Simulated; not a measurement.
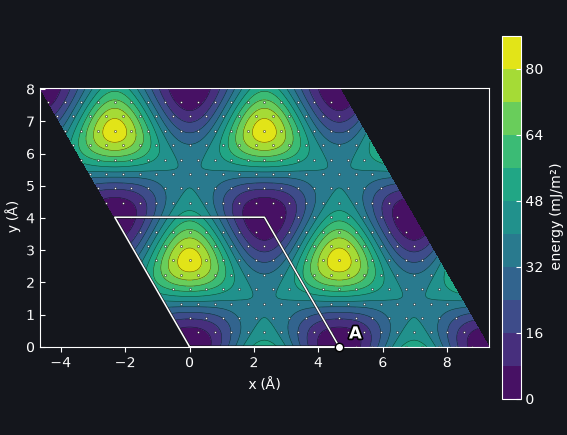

A bilayer of two InSb sheets of the honeycomb type, the upper one turned by 180 degrees about the normal (4 atoms in the cell). The upper layer of a bilayer is slid over the lower one; relaxed at each slide: nothing; the origin of the map has Sb4 above In1; the distance between the facing planes is held at 3.80 Å. Places are given modulo a cell vector. The map is drawn in real space over the plane of the slide. The grid has 9 × 9 points; 19 points were computed and 62 follow by symmetry. All energies are given in mJ/m² relative to the lowest grid point. At a held distance the lowest stacking need not be the one that binds best once the distance relaxes. Level of theory: DFT PBE+D3(BJ), scalar-relativistic, plane waves, PAW. Settings: cutoff 420 eV, k-mesh 6×6×1, gaussian smearing 0.05 eV, no spin polarisation.

The picture shows filled contours, dots at the grid points, the outline of one cell of the 2 × 2 shown, the point A. Between grid points the surface is interpolated.

Find the lowest pass out of the well at A.

The easiest path leads from the well at (0/9, 0/9) of the cell vectors to its copy one period on. Its highest point lies about 40 mJ/m² above the bottom of the first well on the interpolated surface, at about (0.72, 0.36) of the cell vectors. This is the barrier on the constrained surface; relaxing the other coordinates would change it.

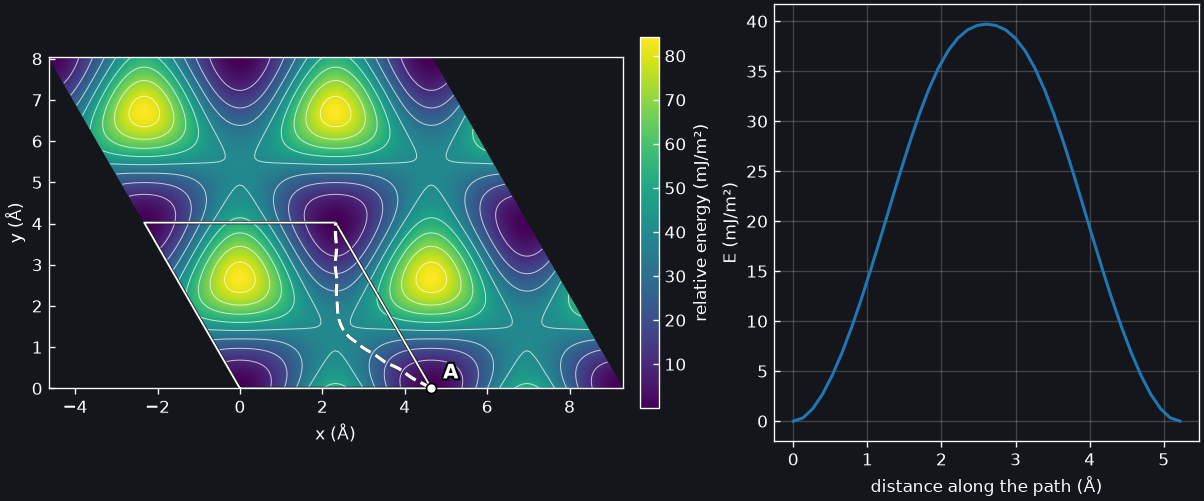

The picture shows a smooth colour map with a few white contour lines, a line along the lowest path, the outline of one cell of the 2 × 2 shown, the energy along the path at the right. Between grid points the surface is interpolated.

PAW datasets: the set soft_1.

Time and hardware: the run behind this (4 atoms in its input) took 3.8 min of wall time on one thread of AMD EPYC 7R43 (Zen 3). Command: `dft run input.yaml --threads 1 --pin off --max-ram 3072MiB --backend cpu --events-out ev --progress --plain --runs-dir out`. The host was shared with other jobs. The program was a development build.
